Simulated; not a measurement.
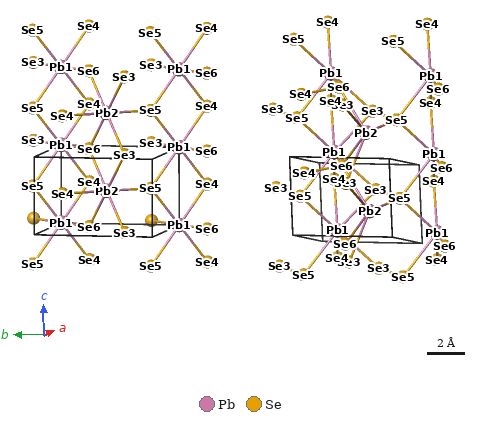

Two geometries of solid PbSe$_{2}$ (built on the rutile type), drawn at one scale. One is the start of a relaxation, the other its converged end. The picture is a ball-and-stick view of the cell of the calculation, repeated 1 × 1 × 2 with one cell outlined, seen from a free direction.

Computed with DFT, PBEsol, plane waves, PAW. Settings: plane-wave cutoff 420 eV; k-point mesh 4 × 4 × 4; occupations fermi dirac; smearing width 0.05 eV; no spin polarisation; cell and atoms relaxed; force threshold 0.01 eV/Å; at most 120 steps.

**Which one is relaxed?**

The right one is the relaxed one. Case: shaken. The largest moves relative to the cell, 1.92 Å, are those of Se3 and Se4. Se3 goes roughly along [−1 1 −2]. By element the largest moves are Se 1.92 Å, Pb 1.00 Å. The volume changes by −9.2 %, with a 6.599 → 7.189 Å (+8.9 %), b 6.558 → 5.531 Å (−15.7 %), c 4.238 → 4.398 Å (+3.8 %), α 90.2° → 90.0°, β 90.6° → 107.8°, γ 89.3° → 90.0°. Near-neighbour distances that change, for instance: Pb2–Se4 6.536 → 3.084 Å, Pb1–Se3 6.528 → 3.084 Å, Pb2–Se4 (another image) 5.015 → 3.084 Å, Pb1–Se3 (another image) 4.963 → 3.085 Å. New near contacts form, among them: Pb1–Se3 (another periodic image) (4.96 → 3.08 Å), Pb1–Se3 (another periodic image) (6.53 → 3.08 Å), Pb2–Se4 (another periodic image) (5.02 → 3.08 Å), Pb2–Se4 (another periodic image) (6.54 → 3.08 Å). Near contacts open, among them: Pb1–Se3 (2.86 → 4.10 Å), Pb2–Se4 (2.84 → 4.10 Å). Among the angles between lasting bonds that change: Se5–Pb1–Se6 91.7° → 80.9°, Se5–Pb2–Se6 90.8° → 80.9°, Se5–Pb1–Se6 90.1° → 81.0°. The space group (tolerance 0.01 Å) goes from P1 (No. 1) to Cmc2_1 (No. 36). The energy falls by 2.642 eV per cell of the calculation in 27 accepted moves (30 points after the start). The largest force component goes from 0.31 to 0.003 eV/Å. Pressure: −0.11 GPa at the start and 0.00 GPa at the end. The line search rejected the trial step at point 24 of the run, counted from 0. At 2 points the geometry stayed and the basis and grid were re-selected for the new cell (energy shift of 10.3 meV per cell of the calculation at most each time).

Time and hardware: the PBEsol relaxation behind this (6 atoms in its input) took 2.6 min of wall time on 2 threads of AMD EPYC 9R45 (Zen 5), with a peak memory of 0.66 GiB. The command was `dft run input.yaml --threads 2 --pin off --max-ram 2211MiB --backend cpu --events-out ev --progress --plain --runs-dir out`. The host was shared, so the time is rough. The program was a development build.
